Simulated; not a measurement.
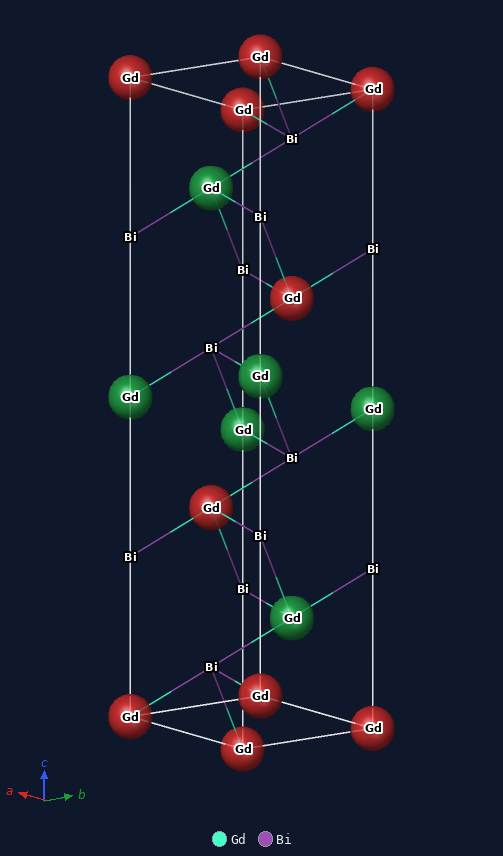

Figure. GdBi. Isosurfaces of the spin density (up minus down) at +1 (green) and −1 e/Å³ (red), seen at an oblique angle. Sticks mark near contacts.

Space group Fm-3m; started from the rocksalt prototype, which need not be the ambient phase; Hubbard U of 6 eV on Gd f only; spin-polarised.

Computed with DFT PBE+U, scalar-relativistic, plane waves, PAW.

**Describe the spin distribution.**

The spin density sits on Gd: +7.1 μB (×3) and −7.1 μB (×3) in one cell of 12 atoms: antiferromagnetic in this solution, which needn't be the ground state, with some nearest magnetic neighbours parallel and some opposed. The cell of the calculation (4 atoms) carries 0.0 μB of net spin moment.

Run time: a run of the PBE+U single point behind this (4 atoms in its input) took 14 s on 4 threads of Intel Xeon Platinum 8259CL (Skylake/Cascade Lake), with a peak memory of 0.91 GiB. The host was shared with other jobs. The program was a development build.
